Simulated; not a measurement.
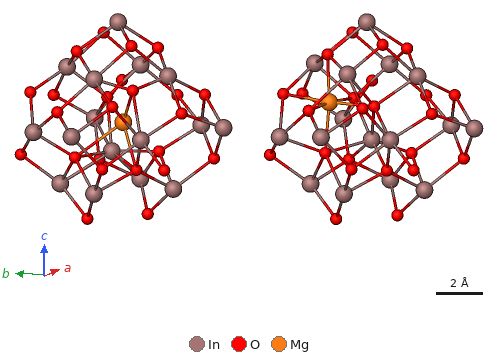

Two geometries of a defect cell of composition In32O48Mg, drawn at one scale. One is the start of a relaxation, the other its converged end. The picture is a ball-and-stick view of the atoms within 5.0 Å of the atom that moves most (axes of the cell of the calculation (origin shifted)), seen from a free direction.

Theory: DFT, PBEsol, PAW, plane waves. Set-up: plane-wave cutoff 420 eV; k-point mesh 1 × 1 × 1; mesh shifted by (0.25, 0.25, 0.25); no spin polarisation; atoms relaxed in a fixed cell; force threshold 0.03 eV/Å; at most 80 steps.

Which of the two is the end point?

Answer. The right one is the relaxed one. The largest move is that of the Mg atom, 2.08 Å along [−1 2 1]. Largest moves by element: Mg 2.08 Å, O 1.10 Å, In 1.02 Å. The lattice vectors keep their values. Among the contacts that change: Mg–O 4.360 → 2.240 Å, In–O 4.314 → 2.265 Å, Mg–O 2.258 → 3.944 Å, Mg–O 3.720 → 2.099 Å. New near contacts form, among them: In–O (4.31 → 2.26 Å), Mg–O (3.57 → 2.10 Å), Mg–O (3.72 → 2.10 Å), Mg–O (4.36 → 2.24 Å). Near contacts open, among them: Mg–O (2.26 → 3.94 Å). Among the angles between lasting bonds that change: In–O–Mg 71.3° → 125.8°, In–O–In 139.9° → 92.6°, In–O–Mg 95.1° → 136.8°. Over 19 geometry steps the energy falls by 42.321 eV per cell of the calculation. Largest force component: 100 eV/Å at the start, 0.0037 eV/Å at the end. The run took 16 s on 1 × NVIDIA GB200 with 8 threads of Arm Neoverse-V2, peak memory 1.9 GiB.
